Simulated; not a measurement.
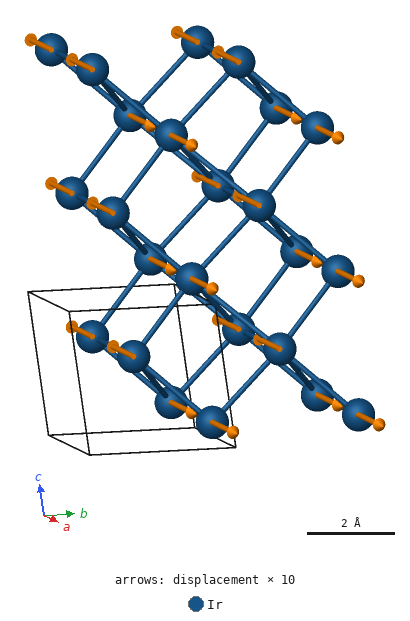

This is a relaxation of crystalline Ir (a generated structure, set up in Imma). The starting structure is drawn; orange arrows show the displacements (the part carried along by the change of the cell is left out), magnified 10 times.

Style: ball-and-stick. Shown: the cell of the calculation, repeated 2 × 2 × 3 with one cell outlined, slightly off an axis.

The start is a swapped structure.

Theory: DFT, PAW plane waves, r2SCAN. Settings: plane-wave cutoff 500 eV; k-point mesh 8 × 8 × 8; occupations fermi dirac; smearing width 0.1 eV; no spin polarisation; cell and atoms relaxed; force threshold 0.03 eV/Å; at most 80 steps.

### Describe the change and its energy.

After 5 accepted moves (6 points after the start) the energy has fallen by 1237 meV per atom. The largest force component goes from 1.3 to 0.00012 eV/Å. Pressure: 135.49 GPa at the start and 0.00 GPa at the end. At 1 point the geometry stayed and the basis and grid were re-selected for the new cell (energy shift of 3.5 meV per atom at most each time). The largest moves relative to the cell, 0.15 Å, are those of Ir atoms. The volume changes by +26.8 %, with a 2.465 → 2.632 Å (+6.8 %), b = c 3.391 → 3.695 Å (+9.0 %), α 95.0° → 91.3°, β 111.3° → 110.9°, γ 68.7° → 69.1°. Near-neighbour distances that change, for instance: Ir–Ir 2.307 → 2.582 Å, Ir–Ir 2.375 → 2.643 Å, Ir–Ir 2.465 → 2.632 Å, Ir–Ir 2.651 → 2.643 Å. The space group (tolerance 0.01 Å) goes from Imma (No. 74) to Cmmm (No. 65).

Timing: the run behind this (2 atoms in its input) took 1.9 min of wall time on 2 threads (processor not recorded). The command was `dft run input.yaml --threads 2 --pin off --max-ram 2560MiB --backend cpu --events-out ev --progress --plain --runs-dir out`. The program was a development build.
